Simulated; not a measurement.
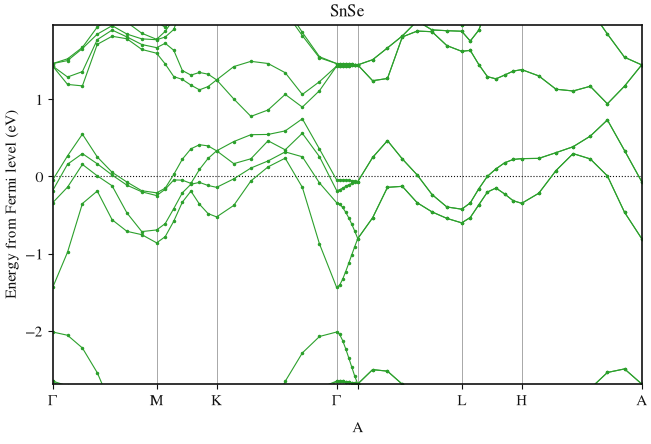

Band structure. Energies are counted from the Fermi level. The path runs straight from each named point to the next.

Which Bravais lattice do the labels of the path belong to?

A hexagonal (primitive) lattice: the path Γ–M–K–Γ–A–L–H–A runs through the special points of its Brillouin zone.

Structure: SnSe, space group P6_3/mmc (No. 194), 8 atoms in the cell, a structure borrowed from another compound.

Level of theory: DFT with PBE, PAW plane waves, no spin polarisation, 10×10×2 k mesh, 420 eV cutoff.

Is there a gap at the Fermi level?

A metal: 4 bands cross the Fermi level along this path.

Which levels at L lie nearest to the Fermi level?

At L the nearest levels lie 0.42 eV below and 1.62 eV above the Fermi level.

The structure was built from a prototype or by substitution, so it need not be a known phase. The atoms aren't at rest in this cell (largest force 3.0 eV/Å), so the relaxed material can differ. The cell is at 10 GPa in this functional.

The run behind this (8 atoms in its input) took 1.8 min (wall time) on one thread (processor not recorded). The program was a development build.
